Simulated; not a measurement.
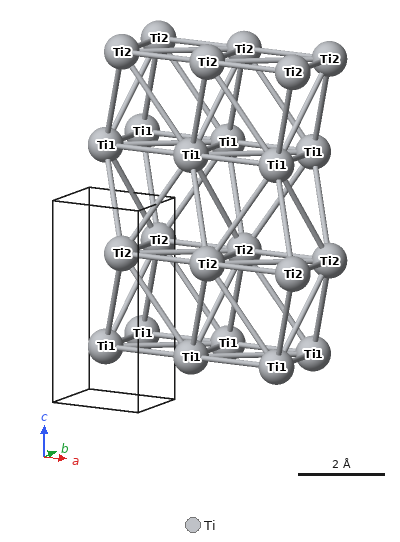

Figure 1. The structure (ball-and-stick view of the cell of the calculation, repeated 3 × 2 × 2, seen slightly off an axis; atoms are numbered from 1 in the order of the input). An atom can appear more than once, as a periodic image. Near neighbours in the periodic cell (some may lie outside the picture): Ti has 12 Ti at 2.90 to 2.92 Å.

**Ti: a failed or faulty run and its cure**

System: Ti (P6₃/mmc, 2 atoms in the cell, total charge +4).
Method of run A: DFT, PBEsol, plane waves, PAW, no spin polarisation.

The structure was built on a prototype by a generator; it need not be a known phase. Some settings of this run were made unusual or wrong on purpose. Text and figures count atoms from 1; the logs count them from 0 in places.

**Input file, run A**
```yaml
crystal:
  lattice:
    - [2.9162152113, 0.0, 0.0]
    - [-1.4581076057, 2.5255164559, 0.0]
    - [0.0, 0.0, 4.7242686424]
  atoms:
    - { symbol: Ti, position: [0.3333333333, 0.6666666667, 0.25] }
    - { symbol: Ti, position: [0.6666666667, 0.3333333333, 0.75] }
kpoints:
  mp_grid: { grid: [12, 12, 7] }
scf:
  occupations: { method: fermi_dirac, width: 0.05 }
  max_iter: 80
hamiltonian:
  xc: pbesol
  pseudopotentials: { kind: paw }
output:
  forces: true
  stress: true
  eigenvalues: true
  populations: true
total_charge: 4
```

Command:
```bash
dft run input.yaml --threads 1 --pin off --max-ram 2048MiB --backend cpu --events-out ev --progress --plain --runs-dir out
```

Hardware: 1 thread of Intel Xeon (Granite Rapids), 32 GiB of memory available, shared host.

**Output, shortened to warnings, some set-up lines, iterations and results (run A)**
```
Basis set: ecut = 420 eV, 687 PW (Γ), exchange–correlation on 40×40×64 points (8 copies of the dense FFT grid, shifted against one another)
Symmetry: 24 space group operations
k-points: 76 of 1008
Initial density: superposition of atomic densities (neutral atoms scaled as one to the charged cell's electrons: chi_scale 0, normalization atom), corrected by the library's trained network
[...]
SCF iter   1: F=—  HF=-5019.165396 eV  |F-HF|=—  |Δ(HF+E_count)|=         —  Δρ=4.14e-1  dr2=5.24e1  ethr=1.77e-3  ⟨swp⟩=4.0  Hψ=10763  notcnv=0
SCF iter   2: F=—  HF=-5000.225547 eV  |F-HF|=—  |Δ(HF+E_count)|=    1.89e1  Δρ=1.57e-1  dr2=9.17e0  ethr=1.77e-3  ⟨swp⟩=4.0  Hψ=4325  notcnv=0
SCF iter   3: F=—  HF=-4998.144594 eV  |F-HF|=—  |Δ(HF+E_count)|=    2.08e0  Δρ=1.62e-2  dr2=4.28e-2  ethr=1.77e-3  ⟨swp⟩=3.9  Hψ=4424  notcnv=0
SCF iter   4: F=—  HF=-4998.274881 eV  |F-HF|=—  |Δ(HF+E_count)|=   1.30e-1  Δρ=4.95e-3  dr2=7.01e-3  ethr=2.14e-4  ⟨swp⟩=2.9  Hψ=3296  notcnv=0  defer=45
SCF iter   5: F=—  HF=-4998.280387 eV  |F-HF|=—  |Δ(HF+E_count)|=   5.51e-3  Δρ=8.25e-4  dr2=1.75e-4  ethr=3.50e-5  ⟨swp⟩=3.0  Hψ=2444  notcnv=0  defer=47
SCF iter   6: F=—  HF=-4998.280467 eV  |F-HF|=—  |Δ(HF+E_count)|=   7.92e-5  Δρ=1.50e-4  dr2=4.87e-6  ethr=8.74e-7  ⟨swp⟩=2.9  Hψ=2205  notcnv=0  defer=47
SCF iter   7: F=—  HF=-4998.280474 eV  |F-HF|=—  |Δ(HF+E_count)|=   6.89e-6  Δρ=1.77e-5  dr2=6.64e-8  ethr=5.00e-10  ⟨swp⟩=5.5  Hψ=7099  notcnv=0
SCF iter   8: F=-4998.280474 eV  HF=-4998.280474 eV  |F-HF|=8.77e-10  |Δ(HF+E_count)|=   7.07e-9  Δρ=2.89e-6  dr2=3.29e-9  ethr=3.32e-10  ⟨swp⟩=1.3  Hψ=3964  notcnv=0
SCF 1 converged in 8 iterations: F = -4998.280474 eV  dr2 = 3.29e-9
SCF converged after 8 iterations
Free energy (F): -4998.280474 eV
Harris-Foulkes:  -4998.280474 eV  (|F-HF|=8.77e-10)
Internal energy: -4998.250176 eV  (E = F + TS)
E sigma→0 (E₀):  -4998.265325 eV
Entropy (-TS):   -0.030298 eV (-15.149 meV/atom)
Fermi energy:    12.226072 eV
--- Per-component energies (eV) ---
  E_band       = -385.438384
  E_kinetic    = 473.218229
  E_local      = -1602.678171  (includes V_loc(G=0)·N_el)
  E_nonlocal   = -2.396326
  E_hartree    = 628.735223
  E_xc         = -156.789517
  E_vxc        = -194.799526  (∫ρ·V_xc dr)
  E_paw        = -2027.406448  (= ΣΔE_a)
  E_vpaw       = -316.251148  (= ΣTr[D̂ρ^β])
  E_aug_tail   = 0.000207  (compensation charges beyond the density's cutoff)
  E_ewald      = -2311.212141
  E_core_change = 0.278769  (= ΣΔE_core)
  E_smearing   = -0.030298  (= −TS)
  E_closure    = 0.000000  (closes the sum)
  E_deformation_potential = 90.033460  (in the stress; not in F)
  Σ components = -4998.280474   (vs F -4998.280474, Δ=0.00e0)
--- Forces (eV/Å), atoms counted from 1 ---
  atom   1  Ti     0.00000000    -0.00000000     0.00000000
  atom   2  Ti    -0.00000000     0.00000000     0.00000000
  max |Σ_I F_I| component: 2.31e-18 eV/Å
--- Stress (GPa, compression-positive) ---
      131.744501       0.000000       0.000000
        0.000000     131.744501       0.000000
        0.000000       0.000000     130.939075
  P = ⅓ Tr σ = 131.4760 GPa (1314.760 kbar)
--- Löwdin populations: 2 sites ---
  site symbol       q [e]
     0     Ti      9.9912
     1     Ti      9.9912
  spilling = 0.000878 (of n_electrons = 20.000000)
```

Q: Diagnose this run and give a change of the input that cures it.

A: A setting was made wrong on purpose: a charge that the system can't hold (`total_charge`). So large a charge makes the cell unphysical, and its energy depends on the uniform background. The program still converged; that alone doesn't make its numbers results for the intended system. The cell is charged and computed with a neutralising background, so its energy and pressure depend on the cell and aren't those of a real crystal.

A run of the same system that converges differs from this input as follows (lines with − go, lines with + come):
```diff
-  max_iter: 80
-total_charge: 4
```

**Output, shortened to warnings, some set-up lines, iterations and results (run B)**
```
Basis set: ecut = 420 eV, 687 PW (Γ), exchange–correlation on 40×40×64 points (8 copies of the dense FFT grid, shifted against one another)
Symmetry: 24 space group operations
k-points: 76 of 1008
Initial density: superposition of atomic densities (neutral atoms: chi_scale 0, normalization atom), corrected by the library's trained network
[...]
SCF iter   1: F=—  HF=-4947.782650 eV  |F-HF|=—  |Δ(HF+E_count)|=         —  Δρ=7.87e-3  dr2=1.64e-2  ethr=1.77e-3  ⟨swp⟩=4.1  Hψ=5000  notcnv=0
SCF iter   2: F=—  HF=-4947.778037 eV  |F-HF|=—  |Δ(HF+E_count)|=   4.61e-3  Δρ=3.49e-3  dr2=3.30e-3  ethr=6.82e-5  ⟨swp⟩=2.2  Hψ=2190  notcnv=0
SCF iter   3: F=—  HF=-4947.777183 eV  |F-HF|=—  |Δ(HF+E_count)|=   8.54e-4  Δρ=3.21e-4  dr2=1.05e-5  ethr=1.38e-5  ⟨swp⟩=3.0  Hψ=2363  notcnv=0
SCF iter   4: F=—  HF=-4947.777193 eV  |F-HF|=—  |Δ(HF+E_count)|=   1.00e-5  Δρ=3.80e-5  dr2=1.45e-7  ethr=4.38e-8  ⟨swp⟩=2.0  Hψ=2032  notcnv=0
SCF iter   5: F=-4947.777193 eV  HF=-4947.777193 eV  |F-HF|=1.56e-8  |Δ(HF+E_count)|=   2.21e-7  Δρ=8.28e-6  dr2=1.92e-8  ethr=6.04e-10  ⟨swp⟩=2.5  Hψ=2157  notcnv=0
SCF iter   6: F=-4947.777193 eV  HF=-4947.777193 eV  |F-HF|=1.26e-10  |Δ(HF+E_count)|=   6.76e-9  Δρ=1.00e-6  dr2=2.17e-10  ethr=7.99e-11  ⟨swp⟩=1.1  Hψ=3776  notcnv=0
SCF 1 converged in 6 iterations: F = -4947.777193 eV  dr2 = 2.17e-10
SCF converged after 6 iterations
Free energy (F): -4947.777193 eV
Harris-Foulkes:  -4947.777193 eV  (|F-HF|=1.26e-10)
Internal energy: -4947.758739 eV  (E = F + TS)
E sigma→0 (E₀):  -4947.767966 eV
Entropy (-TS):   -0.018455 eV (-9.227 meV/atom)
Fermi energy:    13.224789 eV
--- Per-component energies (eV) ---
  E_band       = -316.012378
  E_kinetic    = 543.981422
  E_local      = -1627.738402  (includes V_loc(G=0)·N_el)
  E_nonlocal   = 18.623647
  E_hartree    = 666.247818
  E_xc         = -193.146096
  E_vxc        = -242.665837  (∫ρ·V_xc dr)
  E_paw        = -2044.793975  (= ΣΔE_a)
  E_vpaw       = -340.708516  (= ΣTr[D̂ρ^β])
  E_aug_tail   = 0.000219  (compensation charges beyond the density's cutoff)
  E_ewald      = -2311.212141
  E_core_change = 0.278769  (= ΣΔE_core)
  E_smearing   = -0.018455  (= −TS)
  E_closure    = -0.000000  (closes the sum)
  Σ components = -4947.777193   (vs F -4947.777193, Δ=0.00e0)
--- Forces (eV/Å), atoms counted from 1 ---
  atom   1  Ti     0.00000000    -0.00000000     0.00000000
  atom   2  Ti    -0.00000000     0.00000000     0.00000000
  max |Σ_I F_I| component: 3.70e-17 eV/Å
--- Stress (GPa, compression-positive) ---
       -3.492245       0.000000       0.000000
        0.000000      -3.492245       0.000000
        0.000000       0.000000      -6.133497
  P = ⅓ Tr σ = -4.3727 GPa (-43.727 kbar)
--- Löwdin populations: 2 sites ---
  site symbol       q [e]
     0     Ti     11.8645
     1     Ti     11.8645
  spilling = 0.011292 (of n_electrons = 24.000000)
```

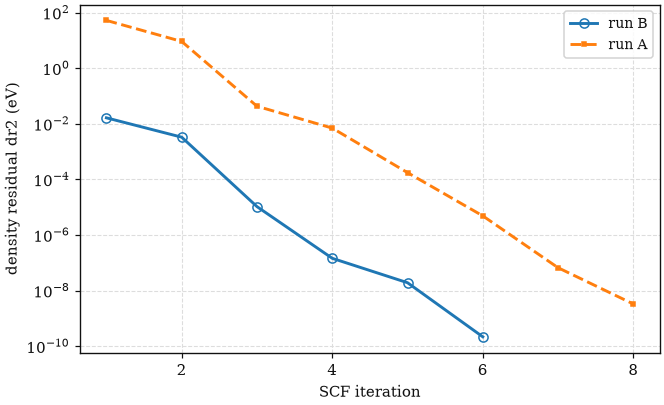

Figure 2. Convergence of the two runs: density residual dr2 against the SCF iteration. Run B takes 6 iterations in all, and run A takes 8.

**The two runs side by side**

| quantity | run A | run B |
| --- | --- | --- |
| outcome | converged | converged |
| free energy per atom (eV) | −2499.1402 | −2473.8886 |
| energy per atom, smearing taken to zero (eV) | −2499.1327 | −2473.8840 |
| pressure (GPa) | 131.48 | −4.37 |
| largest force (eV/Å) | 0.000 | 0.000 |
| SCF iterations | 8 | 6 |
| irreducible k-points | 76 | 76 |
| plane waves at Γ | 687 | 687 |
| wall time (shared host) | 2.1 s | 1.4 s |

The total energies belong to different systems, so their difference says nothing on which is more stable or more accurate. The pressure goes from 131.48 to −4.37 GPa. A charged cell is computed with a uniform neutralising background, so its energy and pressure depend on the cell and aren't those of a real crystal. The SCF takes 6 iterations against 8.
